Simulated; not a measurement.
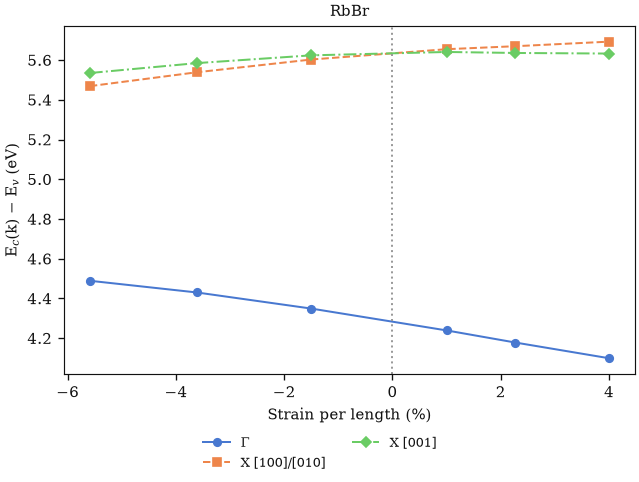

Lowest conduction level at each named k point, counted from the valence-band top at Γ. One run is left out (dotted line).

System: rocksalt RbBr, space group Fm-3m, 2 atoms in the primitive cell, relaxed with r2SCAN; unstrained, cubic a = 6.922 Å. The cell is strained biaxially in the xy plane; the length along z is relaxed again with r2SCAN. Points keep the names of the unstrained cell; those that the strain makes unlike carry their directions on the cubic axes x, y, z. Computed with an electronic-structure code: PBE, built-in PAW set, no spin polarisation, no spin-orbit coupling, 6×6×6 k mesh, 420 eV cutoff.

| strain | Γ (eV) | X [100]/[010] (eV) | X [001] (eV) |
| --- | --- | --- | --- |
| −5.59 % | 4.49 | 5.47 | 5.54 |
| −3.61 % | 4.43 | 5.54 | 5.58 |
| −1.5 % | 4.35 | 5.60 | 5.62 |
| +1 % | 4.24 | 5.65 | 5.64 |
| +2.27 % | 4.18 | 5.67 | 5.64 |
| +4 % | 4.10 | 5.69 | 5.63 |

### Estimate the values at 0 %.

Fits through the other points give 4.29 eV at Γ, 5.64 eV at X [100]/[010] and 5.64 eV at X [001] (parabolas). The run itself gives 4.29, 5.64 and 5.64 eV, within 0.01 eV of the estimates.

### How does the strain split the X points of the conduction band?

Unstrained, the X points are equivalent. At −5.59 % the lowest conduction level is 5.47 eV at X [100]/[010] and 5.54 eV at X [001] above the valence top, a splitting of 0.07 eV, or 12 meV for each 1 % of strain on average.

The strain splits the threefold valence top at Γ, and levels count from its highest part. Spin-orbit coupling is left out, which matters for Br. LDA, GGA and most meta-GGA functionals understate gaps.

Time and hardware: 7 timed runs behind this (PBE single point; inputs of 2 atoms) needed 0.73 to 4.7 s of wall time each (median 1.7 s), on 2 to 4 threads of Arm Neoverse V2 (where recorded). Launch command of the longest: `dft run input.yaml --threads 4 --pin off --max-ram 3686MiB --backend cpu --events-out ev --progress --plain --runs-dir out`. Some hosts were shared, and the program was a development build.
